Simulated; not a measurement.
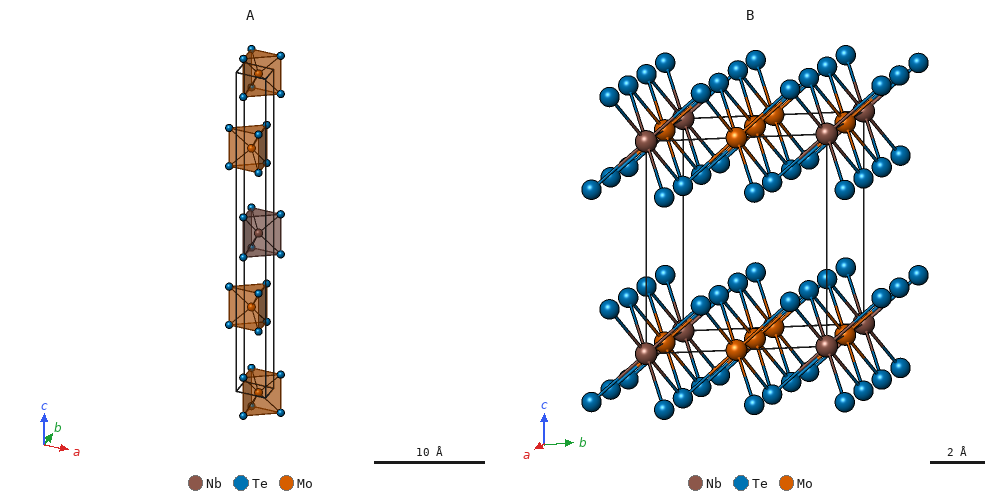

Two structures of NbTe$_{8}$Mo$_{3}$, each relaxed to rest (conventional cells in solid outline, small ones repeated, not to one scale). Method: DFT PBE, scalar-relativistic, plane waves, PAW, without spin polarisation.

Give the type and space group of each.

Answer. A: 12 atoms a cell on a primitive hexagonal lattice, P-6m2. B: 12 atoms a cell on a primitive hexagonal lattice, P-3m1.

Which structure wins energetically, and by what margin?

Answer. A is lower, by 117 meV/atom at this level of theory (energies at zero smearing). Volumes: A 27.9, B 29.1 Å³/atom.

One or both may be structure types tried for this composition rather than known phases.

Of two timed runs behind this (inputs of 12 atoms), the shorter took 2.9 min of wall time and the longer 13 min, on 1 to 4 threads of Intel Xeon at 2.7 GHz. The hosts were shared, so the times are rough. The program was a development build.
